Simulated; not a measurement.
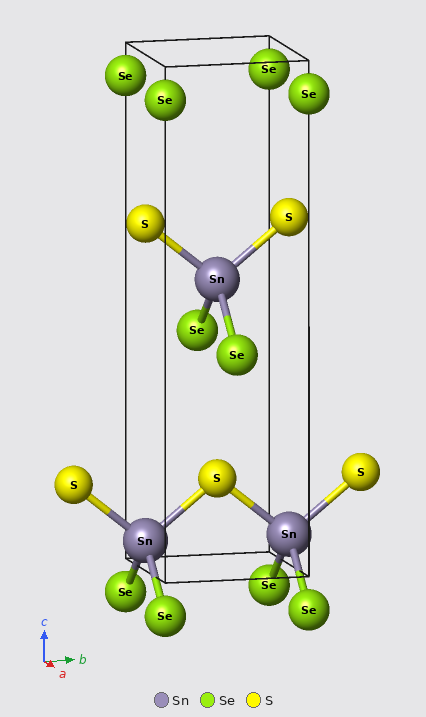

Structure drawing (ball-and-stick), viewed slightly off an axis. Lines trace the edges of the conventional unit cell. Some neighbours outside the box are added. Cell: a = 3.94 Å, b = 3.82 Å, c = 13.45 Å, α = 90.00°, β = 90.00°, γ = 90.00°.

It derives from a structure type filled with these elements by a generator (whether the compound takes this form wasn't checked). Earlier steps of the study may have refined or changed the cell and positions. It went into a calculation with the program.

### Summary of the structure:

Formula: SnSeS. The structure has Amm2 (No. 38) symmetry and a base-centred orthorhombic lattice. Cell content: 2 Sn, 2 Se, 2 S, that is 2 formula units. Sn is coordinated by two S and two Se in a distorted tetrahedral arrangement (about 2.5 Å to S, 2.6 Å to Se). Se is coordinated by two Sn in a bent arrangement at about 2.6 Å. S is linked to two Sn in a bent arrangement at about 2.5 Å. The contacts within bonding distance build SnSeS layers parallel to (001).

Calculation details: DFT PBE, scalar-relativistic, plane waves, PAW; cutoff 420 eV, k-points about 0.17 Å⁻¹ apart, Gaussian smearing of 0.02 eV, no spin polarisation.

### Does it come out as a metal, or with a gap?

A semiconductor at this level, with a gap of 0.32 eV, indirect.

### How are the electrons shared out in a Bader analysis?

Sn +1.30 e; Se -0.56 e; S -0.74 e.

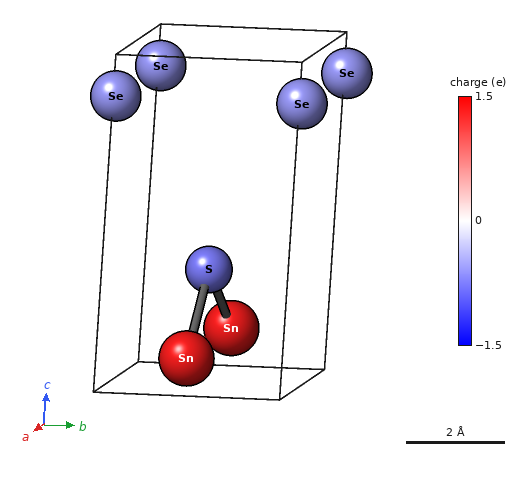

The atoms coloured by those charges. The run's cell of 3 atoms is drawn in a reduced setting, so axes and origin can differ from the first picture.

### Has the structure come to rest?

Yes. The largest force is 0.01 eV/Å. The pressure is 0.0 GPa, close to zero.

The PBE single point behind this (3 atoms in its input) took 1.7 min (wall time) on one thread of Intel Xeon 6975P-C (Granite Rapids), with a peak memory of 1 GiB. Command: `dft run input.yaml --threads 1 --pin off --max-ram 3072MiB --backend cpu --events-out ev --progress --plain --runs-dir out`. The host was shared with other jobs. The program was a development build.
